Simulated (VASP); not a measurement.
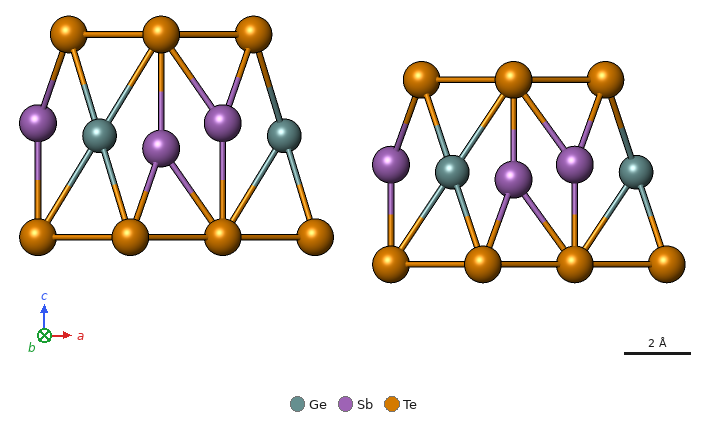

Two geometries of crystalline GeSb₂Te₄ (a generated structure, set up in R-3m), drawn at one scale. One is the start of a relaxation, the other its converged end. A ball-and-stick model of the atoms within 5.8 Å of the atom that moves most (axes of the conventional cell (3 times the calculation's cell)), seen along the b axis. Lengths and directions refer to the drawn axes.

The calculation used VASP 6.6.1, Kohn-Sham DFT of a periodic cell, PBE, VASP PAW PBE potentials, recommended. (plane-wave cutoff 520 eV; k-point mesh 3 × 3 × 3; occupations gaussian; smearing width 0.15 eV; no spin polarisation)

### Which of the two is the end point?

The right one is the relaxed one. The run lets cell and atoms move. The energy falls by 61.8 meV per atom in 7 geometry steps. The largest force component goes from 0.15 to 0.021 eV/Å. The pressure goes from −3.76 to 0.32 GPa. The largest moves relative to the cell, 0.12 Å, are those of Sb atoms. Te and Ge stay in place. The drawn cell changes as follows: a = b 6.549 → 6.516 Å (−0.5 %), c 18.669 → 16.998 Å (−9.0 %); the volume changes by −9.9 %. Near-neighbour distances that change, for instance: Sb–Te 3.500 → 3.062 Å, Ge–Te 3.641 → 3.401 Å, Sb–Te 3.315 → 3.212 Å, Te–Te 3.274 → 3.258 Å. The space group stays R-3m (No. 166).

The PBE cell relaxation behind this (7 atoms in its input) took 48 s of wall time on 4 MPI ranks of Intel Xeon 6975P-C (Granite Rapids). Launch command: `mpirun -np 4 vasp_std > vasp.out`. The host was shared, so the time is rough.
